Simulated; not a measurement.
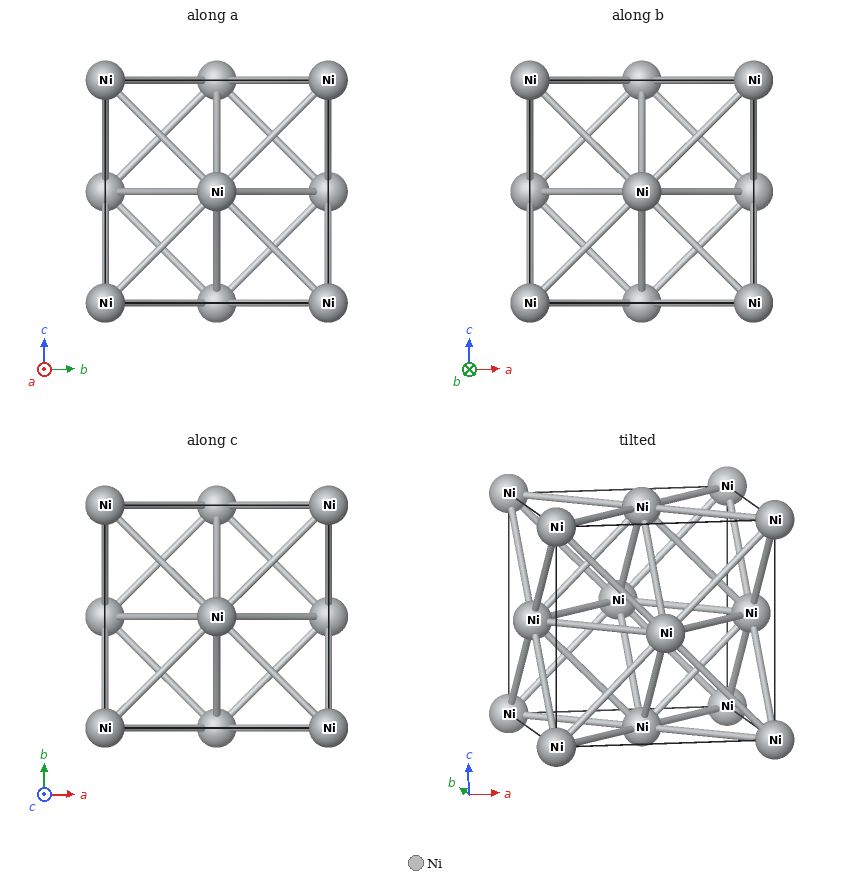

Drawn in the ball-and-stick manner and seen along the a axis, along the b axis, along the c axis and slightly off an axis. The frame is the drawn cell (a repeat of the simulation cell); atoms at its boundary are shown with their periodic copies.

Lattice parameters: a = 3.462 Å, b = 3.449 Å, c = 3.449 Å, α = 90.00°, β = 90.00°, γ = 90.00°. Put a along x and b in the xy plane.

**From the views, write a POSCAR file.**

```
Ni
1.0
     3.462    0.000    0.000
     0.000    3.449    0.000
     0.000    0.000    3.449
Ni
4
Direct
  0.0000 0.0000 0.0000
  0.5000 0.5000 0.0000
  0.5000 0.0000 0.5000
  0.0000 0.5000 0.5000
```

The initial geometry was a generated cell, made by substituting some atoms of a known structure. It is drawn as it came out of a relaxation with the program, DFT, PAW plane waves, r2SCAN.

At this level of theory the cell isn't at rest (compressed, at 5 GPa), so its distances can differ from those at equilibrium, the more so the softer the solid.

Timing: the run behind this took 2 min of wall time on 2 threads (processor not recorded). The command was `dft run input.yaml --threads 2 --pin off --max-ram 4096MiB --backend cpu --events-out ev --progress --plain --runs-dir out`. The program was a development build.
